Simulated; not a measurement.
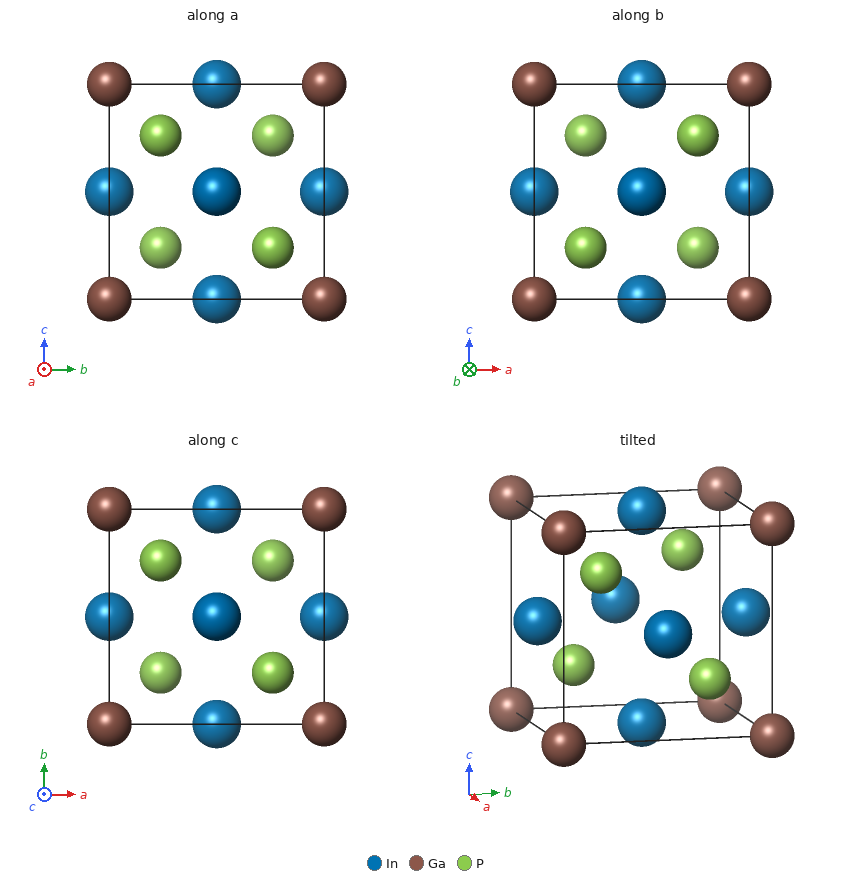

The image is a spheres-only drawing of a crystal, viewed along the a axis, along the b axis, along the c axis and slightly off an axis. The edges of the conventional unit cell are marked.

Lattice parameters: a = 5.8462 Å, b = 5.8462 Å, c = 5.8462 Å, α = 90.000°, β = 90.000°, γ = 90.000°.

### Set out the cell and atoms as a CIF with its space group and independent sites, with free fractional coordinates to two decimals.

```cif
data_structure
_symmetry_space_group_name_H-M 'P -4 3 m'
_symmetry_Int_Tables_number 215
_cell_length_a 5.8462
_cell_length_b 5.8462
_cell_length_c 5.8462
_cell_angle_alpha 90.000
_cell_angle_beta 90.000
_cell_angle_gamma 90.000
_cell_volume 199.81
loop_
_atom_site_label
_atom_site_type_symbol
_atom_site_symmetry_multiplicity
_atom_site_Wyckoff_symbol
_atom_site_fract_x
_atom_site_fract_y
_atom_site_fract_z
_atom_site_occupancy
In1 In 3 c 0.50 0.00 0.50 1
Ga1 Ga 1 a 0.00 0.00 0.00 1
P1 P 4 e 0.24 0.76 0.76 1
```

Source of the structure: a structure type filled with these elements by a generator (whether the compound takes this form wasn't checked). The structure drawn was relaxed with the program, DFT PBE, scalar-relativistic, plane waves, PAW.

Run time: the PBE cell relaxation behind this (8 atoms in its input) took 44 s on one thread of Intel Xeon at 2.7 GHz, with a peak memory of 0.5 GiB. The command was `dft run input.yaml --threads 1 --pin off --max-ram 2560MiB --backend cpu --events-out ev --progress --plain --runs-dir out`. The host was shared, and the program was a development build.
